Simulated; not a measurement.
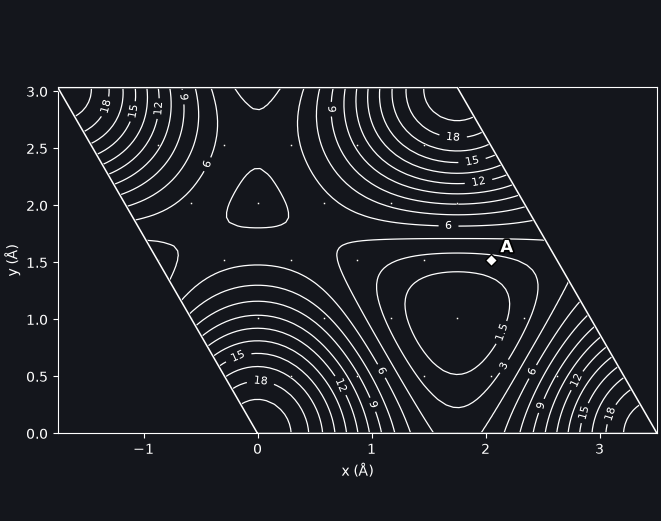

A bilayer of two Te₂Mo sheets of the 1H type, the upper one turned by 180 degrees about the normal (6 atoms in the cell). 
- The upper layer of a bilayer is slid over the lower one; relaxed at each slide: nothing; the origin of the map has Te6 above Te2; the distance between the facing planes is held at 3.48 Å.
- Places are given modulo a cell vector. The map is drawn in real space over the plane of the slide.
- The scan uses a 6 × 6 grid; 10 points were computed and 26 follow by symmetry.
- All energies are given in meV/Å² relative to the lowest grid point.
- At a held distance the lowest stacking need not be the one that binds best once the distance relaxes.
- Level of theory: DFT PBE+D3(BJ), scalar-relativistic, plane waves, PAW. Settings: cutoff 420 eV, k-mesh 9×9×1, gaussian smearing 0.05 eV, no spin polarisation.

Drawn: contour lines labelled in meV/Å², dots at the grid points, the outline of one cell of the plane, the point A. Between grid points the surface is interpolated.

Which way does the force act at A, and how strong is it?

A, at (5/6, 3/6) of the cell vectors, is not a stationary point. The computed force is 0.092 eV/Å in the plane, pointing down in the picture (components −0.015 and −0.090 eV/Å, for the cell of 10.64 Å², or 8.6 meV/Å² for each Å).

PAW datasets: the set soft_1.

Run time: a run of the calculation behind this (6 atoms in its input) took 9.9 min of wall time on one thread of Arm Neoverse V1. The command was `dft run input.yaml --threads 1 --pin off --max-ram 3072MiB --backend cpu --events-out ev --progress --plain --runs-dir out`. The host was shared, so the time is rough. The program was a development build.
